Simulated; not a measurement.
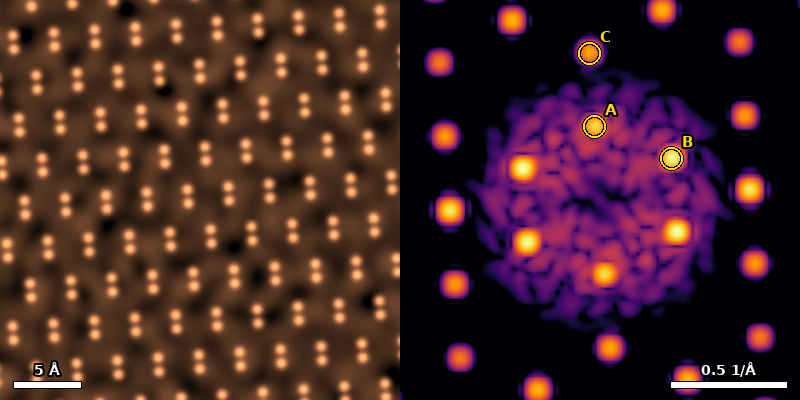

Z-contrast image of a crystal. Simulated incoherent Z contrast: every atom adds Z^1.7 spread by a probe of 0.58 Å full width; channelling and multiple scattering are left out. The probe carries 15 % of its weight in a tail 2.5 times as wide. The display is stretched by a gamma of 0.65; percentages refer to the linear signal. The speckle of an amorphous layer was added.

The right panel is the modulus of the image's Fourier transform on a logarithmic scale.

Which lattice spacings do the marked spots stand for, and what angle do A and B enclose?

A: 3.1 Å, B: 2.7 Å, C: 1.6 Å; A and B enclose about 64°.

The crystal is Pb (P6_3/mmc, No. 194) along [101]; the spots are (010), (1 0 -1) and (020). Atomic positions: the geometry given to an electronic-structure calculation, possibly off equilibrium; the starting structure was generated, so it need not be a known form of this composition.

Time and hardware: the run behind this (2 atoms in its input) took 3.3 s on 2 threads of Intel Xeon Platinum 8488C (Sapphire Rapids). The host was shared, and the program was a development build.
